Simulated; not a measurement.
# GaAs: geometry relaxation (part 2 of 3)

The same run, continued: GaAs (8 atoms in the cell); DFT PBE, scalar-relativistic, plane waves, PAW; cutoff 420 eV, 6×4×4 k-mesh, Gaussian smearing of 0.1 eV. The run did not end well; see the last part.

Geometry of the input (Å; fractional positions):
```
0.0074  -0.0015  3.7331
6.3254  -0.0412  0.0123
-0.0412  6.2913  -0.0025
Ga 0.4923  0.2465  0.2441
Ga 0.5101  0.2402  0.7541
Ga 0.4955  0.7620  0.2548
Ga 0.4885  0.7504  0.7547
As 0.0182  -0.0021  0.4955
As 0.0121  0.0085  0.0137
As -0.0114  0.5056  0.4970
As -0.0053  0.4889  -0.0138
```

Output, continued
```
SCF iter   1: F=—  HF=-34556.351969 eV  |F-HF|=—  |Δ(HF+E_count)|=         —  Δρ=9.79e-3  dr2=1.46e-1  ethr=1.29e-4  ⟨swp⟩=2.0  Hψ=18800  notcnv=0
preconditioner: auto → Kerker (q_TF=auto, 2.587 Å⁻¹)  [metal: Δε(μ)=0.006 eV  Ē_g=14.154 eV  σ=0.100 eV  W_gap=0.04  n_scr=42 (ndim 8)  ℏωp=25.4 eV  f_vac=0.000  D(μ)=3.93/eV (n_scr^D=26)]
SCF iter   2: F=—  HF=-34556.330497 eV  |F-HF|=—  |Δ(HF+E_count)|=   2.15e-2  Δρ=5.40e-3  dr2=4.48e-2  ethr=1.29e-4  ⟨swp⟩=1.4  Hψ=3587  notcnv=0
SCF iter   3: F=—  HF=-34556.323764 eV  |F-HF|=—  |Δ(HF+E_count)|=   6.73e-3  Δρ=8.91e-4  dr2=1.39e-3  ethr=4.00e-5  ⟨swp⟩=2.2  Hψ=7070  notcnv=0
SCF iter   4: F=—  HF=-34556.323149 eV  |F-HF|=—  |Δ(HF+E_count)|=   6.15e-4  Δρ=5.41e-4  dr2=4.82e-4  ethr=1.24e-6  ⟨swp⟩=2.0  Hψ=6463  notcnv=0
SCF iter   5: F=—  HF=-34556.323119 eV  |F-HF|=—  |Δ(HF+E_count)|=   3.00e-5  Δρ=1.54e-4  dr2=6.35e-5  ethr=4.30e-7  ⟨swp⟩=2.0  Hψ=5390  notcnv=0
SCF iter   6: F=—  HF=-34556.323105 eV  |F-HF|=—  |Δ(HF+E_count)|=   1.42e-5  Δρ=8.08e-5  dr2=1.68e-5  ethr=5.67e-8  ⟨swp⟩=2.0  Hψ=6448  notcnv=0
SCF iter   7: F=—  HF=-34556.323099 eV  |F-HF|=—  |Δ(HF+E_count)|=   6.44e-6  Δρ=3.61e-5  dr2=2.41e-6  ethr=1.50e-8  ⟨swp⟩=2.0  Hψ=5412  notcnv=0
SCF iter   8: F=-34556.323098 eV  HF=-34556.323098 eV  |F-HF|=1.34e-7  |Δ(HF+E_count)|=   4.23e-8  Δρ=8.54e-6  dr2=2.05e-7  ethr=7.14e-10  ⟨swp⟩=7.0  Hψ=15997  notcnv=0
SCF 6 converged in 8 iterations: F = -34556.323098 eV  dr2 = 2.05e-7
relax step   6: F+E_penalty+E_count = -34556.32309834 eV  Δ(F+E_penalty+E_count) = -6.644e-1 eV  max|allowed force component| = 4.401e-1 eV/Å  Δτ_max = 0.1687 Å  P = +2.129 GPa  Ω = 154.193 Å³  energy of the carried Pulay correction = -1.387e-3 eV  (8 SCF iters, dr2 threshold 8.00e-7 eV, accepted)
Crystal: 8 atoms, lattice volume = 152.230 Å³
Basis set: ecut = 420 eV, 2985 PW (Γ), exchange–correlation on 50×90×90 points (8 copies of the dense FFT grid, shifted against one another)
iter 1 solved again at ethr=2.08e-4 eV; its pass at ethr=3.10e-3 eV (dr2=2.33e-1 eV) is discarded
SCF iter   1: F=—  HF=-34556.133508 eV  |F-HF|=—  |Δ(HF+E_count)|=         —  Δρ=1.49e-2  dr2=2.35e-1  ethr=2.08e-4  ⟨swp⟩=1.8  Hψ=19984  notcnv=0
preconditioner: auto → Kerker (q_TF=auto, 2.592 Å⁻¹)  [metal: Δε(μ)=0.051 eV  Ē_g=14.203 eV  σ=0.100 eV  W_gap=0.27  n_scr=44 (ndim 8)  ℏωp=25.5 eV  f_vac=0.000  D(μ)=2.84/eV (n_scr^D=10)]
SCF iter   2: F=—  HF=-34556.095571 eV  |F-HF|=—  |Δ(HF+E_count)|=   3.79e-2  Δρ=8.07e-3  dr2=8.11e-2  ethr=2.08e-4  ⟨swp⟩=2.1  Hψ=4236  notcnv=0
SCF iter   3: F=—  HF=-34556.086267 eV  |F-HF|=—  |Δ(HF+E_count)|=   9.30e-3  Δρ=1.52e-3  dr2=3.10e-3  ethr=7.24e-5  ⟨swp⟩=2.2  Hψ=6205  notcnv=0
SCF iter   4: F=—  HF=-34556.084390 eV  |F-HF|=—  |Δ(HF+E_count)|=   1.88e-3  Δρ=1.00e-3  dr2=1.08e-3  ethr=2.77e-6  ⟨swp⟩=2.0  Hψ=6392  notcnv=0
SCF iter   5: F=—  HF=-34556.084324 eV  |F-HF|=—  |Δ(HF+E_count)|=   6.61e-5  Δρ=2.49e-4  dr2=1.53e-4  ethr=9.68e-7  ⟨swp⟩=2.0  Hψ=5360  notcnv=0
SCF iter   6: F=—  HF=-34556.084249 eV  |F-HF|=—  |Δ(HF+E_count)|=   7.52e-5  Δρ=1.17e-4  dr2=3.82e-5  ethr=1.37e-7  ⟨swp⟩=2.0  Hψ=6191  notcnv=0
SCF iter   7: F=—  HF=-34556.084245 eV  |F-HF|=—  |Δ(HF+E_count)|=   4.25e-6  Δρ=4.89e-5  dr2=4.90e-6  ethr=3.41e-8  ⟨swp⟩=2.0  Hψ=6191  notcnv=0
SCF iter   8: F=-34556.084244 eV  HF=-34556.084244 eV  |F-HF|=2.53e-7  |Δ(HF+E_count)|=   3.87e-7  Δρ=1.26e-5  dr2=4.30e-7  ethr=7.14e-10  ⟨swp⟩=5.2  Hψ=18096  notcnv=0
SCF 7 converged in 8 iterations: F = -34556.084244 eV  dr2 = 4.30e-7
  greatest PAW one-centre occupation: 0.999 electrons in one spin orbital (limit 2), on the As atom at site 4 (counted from 0), in its partial waves of l = 2
relax step   7: F+E_penalty+E_count = -34556.08424391 eV  Δ(F+E_penalty+E_count) = +2.389e-1 eV  max|allowed force component| = 1.215e0 eV/Å  Δτ_max = 0.1948 Å  P = +3.336 GPa  Ω = 152.230 Å³  energy of the carried Pulay correction = -9.106e-4 eV  (8 SCF iters, dr2 threshold 8.00e-7 eV, rejected (line search))
Crystal: 8 atoms, lattice volume = 156.901 Å³
Basis set: ecut = 420 eV, 3087 PW (Γ), exchange–correlation on 50×90×90 points (8 copies of the dense FFT grid, shifted against one another)
iter 1 solved again at ethr=1.51e-4 eV; its pass at ethr=3.10e-3 eV (dr2=1.69e-1 eV) is discarded
SCF iter   1: F=—  HF=-34556.495322 eV  |F-HF|=—  |Δ(HF+E_count)|=         —  Δρ=1.26e-2  dr2=1.70e-1  ethr=1.51e-4  ⟨swp⟩=2.3  Hψ=18968  notcnv=0
preconditioner: auto → Kerker (q_TF=auto, 2.579 Å⁻¹)  [metal: Δε(μ)=0.072 eV  Ē_g=14.142 eV  σ=0.100 eV  W_gap=0.36  n_scr=44 (ndim 8)  ℏωp=25.2 eV  f_vac=0.000  D(μ)=2.77/eV (n_scr^D=10)]
SCF iter   2: F=—  HF=-34556.465940 eV  |F-HF|=—  |Δ(HF+E_count)|=   2.94e-2  Δρ=7.02e-3  dr2=6.05e-2  ethr=1.51e-4  ⟨swp⟩=2.0  Hψ=4032  notcnv=0
SCF iter   3: F=—  HF=-34556.457058 eV  |F-HF|=—  |Δ(HF+E_count)|=   8.88e-3  Δρ=1.22e-3  dr2=1.54e-3  ethr=5.40e-5  ⟨swp⟩=2.4  Hψ=6993  notcnv=0  defer=1
SCF iter   4: F=—  HF=-34556.456801 eV  |F-HF|=—  |Δ(HF+E_count)|=   2.58e-4  Δρ=5.49e-4  dr2=4.21e-4  ethr=1.37e-6  ⟨swp⟩=2.0  Hψ=6356  notcnv=0  defer=1
SCF iter   5: F=—  HF=-34556.456717 eV  |F-HF|=—  |Δ(HF+E_count)|=   8.37e-5  Δρ=2.01e-4  dr2=9.93e-5  ethr=3.76e-7  ⟨swp⟩=2.0  Hψ=6440  notcnv=0  defer=1
SCF iter   6: F=—  HF=-34556.456682 eV  |F-HF|=—  |Δ(HF+E_count)|=   3.45e-5  Δρ=8.30e-5  dr2=1.84e-5  ethr=8.87e-8  ⟨swp⟩=2.0  Hψ=5400  notcnv=0  defer=1
SCF iter   7: F=—  HF=-34556.456676 eV  |F-HF|=—  |Δ(HF+E_count)|=   6.23e-6  Δρ=3.64e-5  dr2=3.24e-6  ethr=1.64e-8  ⟨swp⟩=2.0  Hψ=6446  notcnv=0  defer=1
SCF iter   8: F=—  HF=-34556.456675 eV  |F-HF|=—  |Δ(HF+E_count)|=   7.35e-7  Δρ=1.09e-5  dr2=3.47e-7  ethr=2.89e-9  ⟨swp⟩=2.0  Hψ=6442  notcnv=0  defer=1
SCF iter   9: F=—  HF=-34556.456675 eV  |F-HF|=—  |Δ(HF+E_count)|=   6.15e-9  Δρ=3.85e-6  dr2=3.92e-8  ethr=3.10e-10  ⟨swp⟩=2.0  Hψ=6366  notcnv=0  defer=1
SCF iter  10: F=—  HF=-34556.456675 eV  |F-HF|=—  |Δ(HF+E_count)|=   2.56e-8  Δρ=1.81e-6  dr2=6.21e-9  ethr=3.50e-11  ⟨swp⟩=2.0  Hψ=6445  notcnv=0  defer=1
SCF iter  11: F=-34556.456675 eV  HF=-34556.456675 eV  |F-HF|=2.91e-11  |Δ(HF+E_count)|=  7.86e-10  Δρ=4.90e-7  dr2=4.84e-10  ethr=1.00e-12  ⟨swp⟩=3.2  Hψ=16195  notcnv=0
SCF 8 converged in 11 iterations: F = -34556.456675 eV  dr2 = 4.84e-10
relax step   8: F+E_penalty+E_count = -34556.45667538 eV  Δ(F+E_penalty+E_count) = -1.336e-1 eV  max|allowed force component| = 3.021e-1 eV/Å  Δτ_max = 0.0584 Å  P = +1.419 GPa  Ω = 156.901 Å³  energy of the carried Pulay correction = -2.035e-3 eV  (11 SCF iters, accepted)
Crystal: 8 atoms, lattice volume = 158.334 Å³
Basis set: ecut = 420 eV, 3101 PW (Γ), exchange–correlation on 50×90×90 points (8 copies of the dense FFT grid, shifted against one another)
iter 1 solved again at ethr=4.83e-6 eV; its pass at ethr=3.10e-3 eV (dr2=5.41e-3 eV) is discarded
SCF iter   1: F=—  HF=-34556.588313 eV  |F-HF|=—  |Δ(HF+E_count)|=         —  Δρ=2.66e-3  dr2=5.43e-3  ethr=4.83e-6  ⟨swp⟩=2.5  Hψ=20439  notcnv=0
preconditioner: auto → Kerker (q_TF=auto, 2.575 Å⁻¹)  [metal: Δε(μ)=0.029 eV  Ē_g=14.140 eV  σ=0.100 eV  W_gap=0.16  n_scr=46 (ndim 8)  ℏωp=25.0 eV  f_vac=0.000  D(μ)=2.41/eV (n_scr^D=10)]
SCF iter   2: F=—  HF=-34556.587719 eV  |F-HF|=—  |Δ(HF+E_count)|=   5.94e-4  Δρ=1.49e-3  dr2=2.01e-3  ethr=4.83e-6  ⟨swp⟩=1.0  Hψ=3536  notcnv=0
SCF iter   3: F=—  HF=-34556.587642 eV  |F-HF|=—  |Δ(HF+E_count)|=   7.64e-5  Δρ=2.80e-4  dr2=1.22e-4  ethr=1.79e-6  ⟨swp⟩=2.0  Hψ=5447  notcnv=0
SCF iter   4: F=—  HF=-34556.587573 eV  |F-HF|=—  |Δ(HF+E_count)|=   6.94e-5  Δρ=1.64e-4  dr2=5.18e-5  ethr=1.09e-7  ⟨swp⟩=2.0  Hψ=6443  notcnv=0
SCF iter   5: F=—  HF=-34556.587565 eV  |F-HF|=—  |Δ(HF+E_count)|=   7.81e-6  Δρ=6.31e-5  dr2=9.83e-6  ethr=4.63e-8  ⟨swp⟩=2.2  Hψ=5435  notcnv=0
SCF iter   6: F=—  HF=-34556.587564 eV  |F-HF|=—  |Δ(HF+E_count)|=   8.50e-7  Δρ=1.87e-5  dr2=9.81e-7  ethr=8.77e-9  ⟨swp⟩=2.0  Hψ=6451  notcnv=0
SCF iter   7: F=-34556.587564 eV  HF=-34556.587564 eV  |F-HF|=5.00e-8  |Δ(HF+E_count)|=   2.95e-7  Δρ=8.67e-6  dr2=1.20e-7  ethr=7.14e-10  ⟨swp⟩=6.8  Hψ=17166  notcnv=0
SCF 9 converged in 7 iterations: F = -34556.587564 eV  dr2 = 1.20e-7
relax step   9: F+E_penalty+E_count = -34556.58756386 eV  Δ(F+E_penalty+E_count) = -1.309e-1 eV  max|allowed force component| = 2.548e-1 eV/Å  Δτ_max = 0.0260 Å  P = +1.133 GPa  Ω = 158.334 Å³  energy of the carried Pulay correction = -2.373e-3 eV  (7 SCF iters, dr2 threshold 8.00e-7 eV, accepted)
Crystal: 8 atoms, lattice volume = 160.636 Å³
Basis set: ecut = 420 eV, 3153 PW (Γ), exchange–correlation on 50×90×90 points (8 copies of the dense FFT grid, shifted against one another)
iter 1 solved again at ethr=1.73e-5 eV; its pass at ethr=3.10e-3 eV (dr2=1.94e-2 eV) is discarded
SCF iter   1: F=—  HF=-34556.742828 eV  |F-HF|=—  |Δ(HF+E_count)|=         —  Δρ=5.23e-3  dr2=1.95e-2  ethr=1.73e-5  ⟨swp⟩=1.9  Hψ=19926  notcnv=0
preconditioner: auto → Kerker (q_TF=auto, 2.569 Å⁻¹)  [metal: Δε(μ)=0.107 eV  Ē_g=14.126 eV  σ=0.100 eV  W_gap=0.49  n_scr=46 (ndim 8)  ℏωp=24.9 eV  f_vac=0.000  D(μ)=1.27/eV (n_scr^D=4)]
SCF iter   2: F=—  HF=-34556.740580 eV  |F-HF|=—  |Δ(HF+E_count)|=   2.25e-3  Δρ=2.95e-3  dr2=7.52e-3  ethr=1.73e-5  ⟨swp⟩=1.0  Hψ=3536  notcnv=0
SCF iter   3: F=—  HF=-34556.740178 eV  |F-HF|=—  |Δ(HF+E_count)|=   4.02e-4  Δρ=5.39e-4  dr2=4.08e-4  ethr=6.71e-6  ⟨swp⟩=2.0  Hψ=5407  notcnv=0
SCF iter   4: F=—  HF=-34556.740139 eV  |F-HF|=—  |Δ(HF+E_count)|=   3.90e-5  Δρ=2.26e-4  dr2=1.11e-4  ethr=3.64e-7  ⟨swp⟩=2.0  Hψ=6443  notcnv=0
SCF iter   5: F=—  HF=-34556.740096 eV  |F-HF|=—  |Δ(HF+E_count)|=   4.27e-5  Δρ=1.17e-4  dr2=2.06e-5  ethr=9.93e-8  ⟨swp⟩=2.0  Hψ=6448  notcnv=0
SCF iter   6: F=—  HF=-34556.740095 eV  |F-HF|=—  |Δ(HF+E_count)|=   1.27e-6  Δρ=3.23e-5  dr2=2.35e-6  ethr=1.84e-8  ⟨swp⟩=2.0  Hψ=5407  notcnv=0
```

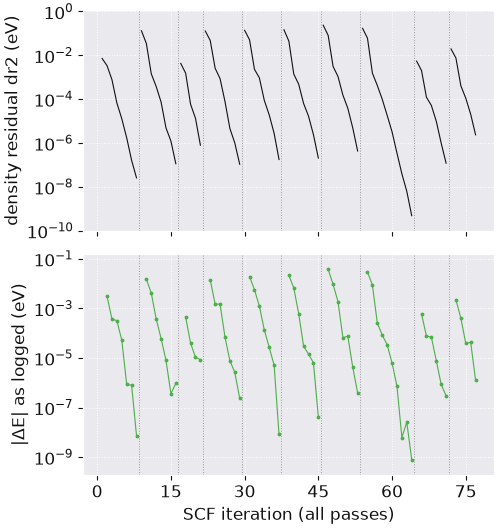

*Convergence of the self-consistent field: density residual dr2 and size of the energy change against the SCF iteration. Dotted lines part the SCF passes that the log prints in full.*

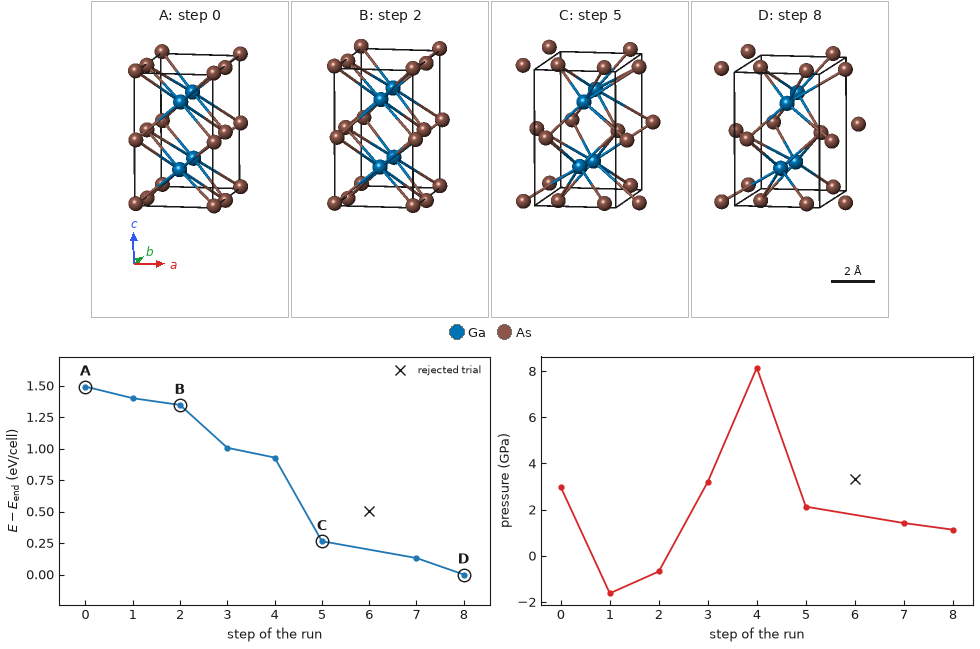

*Frames of the relaxation (ball-and-stick view of the cell of the calculation, seen slightly off an axis) above the curves, on which the letters mark them (the first geometry is step 0 here and step 1 in the log).*

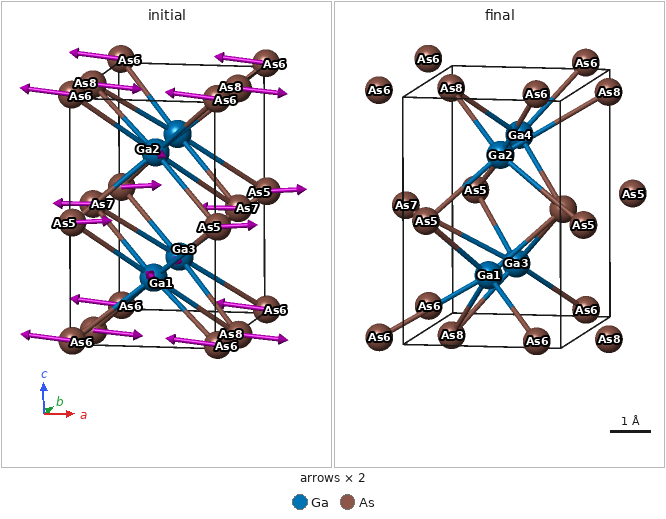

*Before (left) and after (right) the relaxation, at one scale (ball-and-stick view of the cell of the calculation, seen slightly off an axis). The pink arrows give the displacements (without the part carried along by the change of the cell), magnified 2 times.*

The run was cut off at its time limit before it had confirmed the relaxation, so the last structure need not be the relaxed one. As6 moves most relative to the cell: 0.68 Å. By element the largest moves are As 0.68 Å, Ga 0.18 Å. The drawn cell changes as follows: a 3.733 → 4.045 Å (+8.3 %), b 6.326 → 6.188 Å (−2.2 %), c 6.291 → 6.332 Å (+0.6 %), α 90.7° → 92.3°, β 90.0° → 89.7°, γ 89.8° → 89.2°; the volume changes by +6.6 %. Among the contacts that change: Ga2–As6 2.892 → 3.656 Å, Ga1–As8 2.931 → 3.618 Å, Ga1–As5 2.978 → 3.617 Å, Ga3–As5 2.878 → 3.511 Å. Among the angles that change: As6–Ga2–As7 102.3° → 123.1°, As5–Ga1–As8 102.2° → 122.3°, Ga2–As6–Ga3 98.2° → 117.8°. The space group stays P1 (No. 1). After 8 geometry steps the energy has fallen by 1.493 eV per cell of the calculation. Largest force component: 0.35 eV/Å at the start, 0.25 eV/Å at the end. The pressure goes from 2.98 to 1.13 GPa. The line search rejected the trial step at point 6 (counted from 0) and went back. (Atoms are counted from 1 in the order of the input.)

```
Step cancelled. What follows is not a result of the run: it is the report of the last solve that finished, which converged after 7 SCF iterations.
Free energy (F): -34556.587564 eV
Harris-Foulkes:  -34556.587564 eV  (|F-HF|=5.00e-8)
Internal energy: -34556.575548 eV  (E = F + TS)
E sigma→0 (E₀):  -34556.581556 eV
Entropy (-TS):   -0.012016 eV (-1.502 meV/atom)
Fermi energy:    9.913168 eV
--- Per-component energies (eV) ---
  E_band       = -1045.858722
  E_kinetic    = 870.041557
  E_local      = -13695.061814  (includes V_loc(G=0)·N_el)
  E_nonlocal   = -988.513020
  E_hartree    = 7010.088148
  E_xc         = -593.447361
  E_vxc        = -548.627971  (∫ρ·V_xc dr)
  E_paw        = -15288.251645  (= ΣΔE_a)
  E_vpaw       = -703.875782  (= ΣTr[D̂ρ^β])
  E_aug_tail   = 0.000674  (compensation charges beyond the density's cutoff)
  E_ewald      = -11871.432087
  E_smearing   = -0.012016  (= −TS)
  E_closure    = 0.000000  (closes the sum)
  Σ components = -34556.587564   (vs F -34556.587564, Δ=0.00e0)
```

The PBE cell relaxation behind this (8 atoms in its input) was stopped at its time limit after 5.1 min of wall time on one thread of Intel Xeon 6975P-C (Granite Rapids), with a peak memory of 0.69 GiB. Launch command: `dft run input.yaml --threads 1 --pin off --max-ram 2560MiB --backend cpu --events-out ev --progress --plain --runs-dir out`. The host was shared, so the time is rough. The program was a development build.
